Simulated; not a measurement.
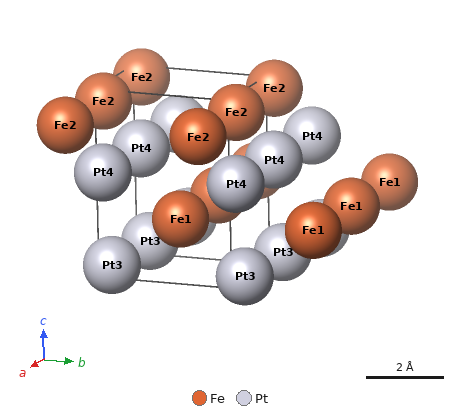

Crystalline FePt (a generated structure, set up in P1) (coarse preliminary run), before the relaxation. A spheres-only model of the cell of the calculation, repeated 3 × 2 × 1 with one cell outlined, seen slightly off an axis.

Theory: DFT PBE, scalar-relativistic, plane waves, PAW.

Input
```yaml
crystal:
  lattice:
    - [0.0772608987, 2.7388176008, 0.0200677003]
    - [0.0270113826, 0.0276865826, 3.7393005694]
    - [5.1328820476, 0.1545217974, 0.039156608]
  atoms:
    - { symbol: Fe, position: [0.0483474718, -0.0693761533, 0.499474216], spin: 3.28 }
    - { symbol: Fe, position: [0.0212916725, 0.0686581689, -0.0565667954], spin: 3.28 }
    - { symbol: Pt, position: [0.4313121074, 0.517006574, 0.2788905874], spin: 0.42 }
    - { symbol: Pt, position: [0.4990487483, 0.4837114104, 0.778201992], spin: 0.42 }
basis:
  ecutwfc: 420
kpoints:
  mp_grid: { grid: [8, 6, 4] }
hamiltonian:
  xc: pbe
scf:
  occupations: { method: gaussian, width: 0.2 }
  lower_state_search: "off"
output:
  forces: true
  stress: true
  eigenvalues: true
  populations: true
magnetization:
  spin_polarized: true
relax:
  adjacent_minimum: "off"
  f_tol: 0.025
  max_steps: 60
  cell: { stress_tol: 0.25 }
```

Command:
```bash
dft run input.yaml --threads 1 --pin off --max-ram 2560MiB --backend cpu --events-out ev --progress --plain --runs-dir out
```

Where does the relaxation end?

Over 5 accepted moves (7 points after the start) the energy falls by 716 meV per atom. The largest force component goes from 5.4 to 0.00048 eV/Å. Pressure: 41.66 GPa at the start and 0.00 GPa at the end. The SCF was repeated twice at an unchanged geometry on a basis and grid sized afresh for the cell, which shifted the energy by 1.1 meV per atom at most. The atom that moves furthest relative to the cell is Fe2 (0.41 Å roughly along [−1 −2 2]). Largest moves by element: Fe 0.41 Å, Pt 0.25 Å. The drawn cell changes as follows: a 2.740 → 2.734 Å (−0.2 %), b 3.740 → 3.756 Å (+0.4 %), c 5.135 → 5.468 Å (+6.5 %), α 89.1° → 90.0°, β 86.7° → 90.0°, γ 89.1° → 90.0°; the volume changes by +6.9 %. Among the contacts that change: Fe1–Pt3 2.155 → 2.695 Å, Fe2–Pt4 2.176 → 2.695 Å, Fe2–Pt4 (another image) 2.283 → 2.695 Å, Fe1–Fe2 2.342 → 2.734 Å. The space group (tolerance 0.01 Å) goes from P1 (No. 1) to P4/mmm (No. 123). Cost: 4.1 min on 1 thread of Intel(R) Xeon(R) Platinum 8488C (Sapphire Rapids) (shared host), peak memory 0.68 GiB.

The structure at the end:

```
Fe Pt
1.0
     0.00026    2.73421   -0.00005
     0.00005    0.00006    3.75570
     5.46826    0.00050   -0.00011
Fe Pt
2 2
Direct
  0.00000 0.00000 0.50000
  0.99999 0.00000 0.00000
  0.50000 0.49998 0.25000
  0.50000 0.50002 0.75000
```

The end point in the same view:

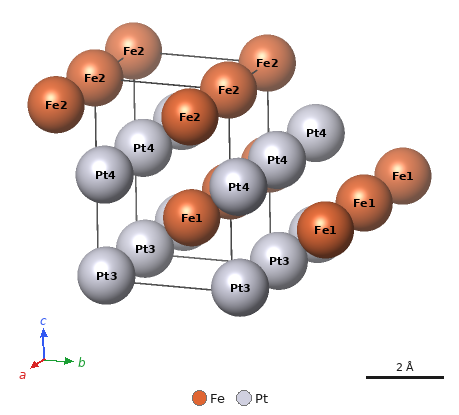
